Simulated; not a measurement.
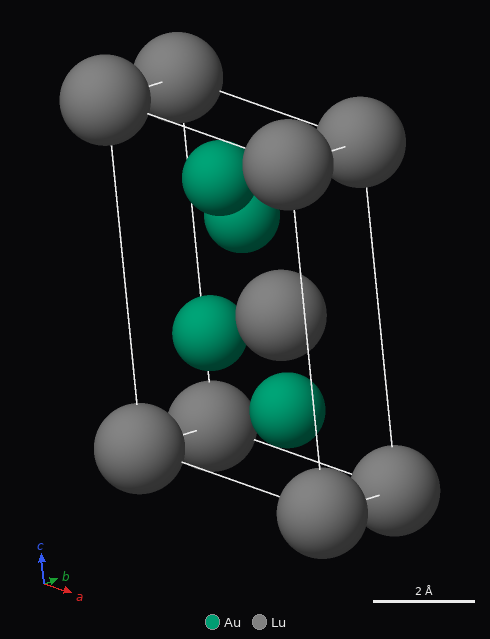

An orthographic spheres-only view of the structure, slightly off an axis. The parallelepiped is the cell (the run's own, in a reduced setting).

```yaml
crystal:
  lattice:
    - [-4.07522, -0.03526, -0.01009]
    - [0.03526, 4.13589, -0.02081]
    - [2.00300, -2.01529, -6.91002]
  atoms:
    - { symbol: Au, position: [0.60743, 0.57402, 0.18320] }
    - { symbol: Au, position: [0.36312, 0.80004, 0.68324] }
    - { symbol: Au, position: [0.17990, 0.65169, 0.32034] }
    - { symbol: Au, position: [0.42052, 0.41731, 0.82513] }
    - { symbol: Lu, position: [0.99783, 0.98081, 0.99840] }
    - { symbol: Lu, position: [0.75801, 0.25688, 0.50409] }
```

Theory: DFT, PAW plane waves, r2SCAN. Numerical settings: wavefunction cutoff 500 eV, k-points about 0.32 Å⁻¹ apart, Gaussian smearing of 0.24 eV, no spin polarisation. The pressure of the cell is 44 GPa.

State the Bader charges by element.

Lu +1.80 e; Au -0.92 to -0.88 e.

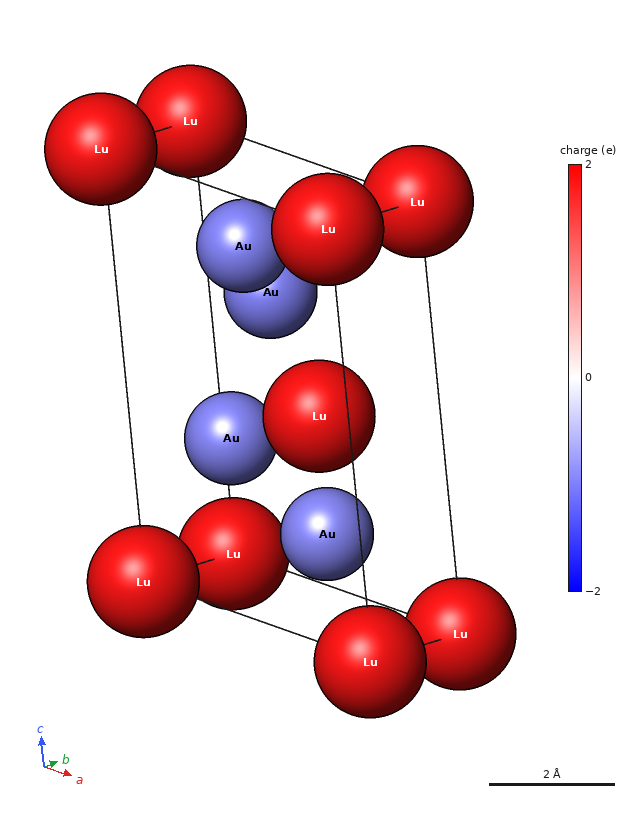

The atoms coloured by those charges.

About the cell: it is a generated cell, made by substituting some atoms of a known structure, with the atoms shaken, and it is unrelaxed. A calculation with the program used it as input.

At this level of theory the cell isn't at rest (compressed, at 44 GPa and force components up to 11.4 eV/Å), so its distances can differ from those at equilibrium, the more so the softer the solid.

Time and hardware: the run behind this (6 atoms in its input) took 3.2 min (wall time) on 2 threads (processor not recorded). The program was a development build.
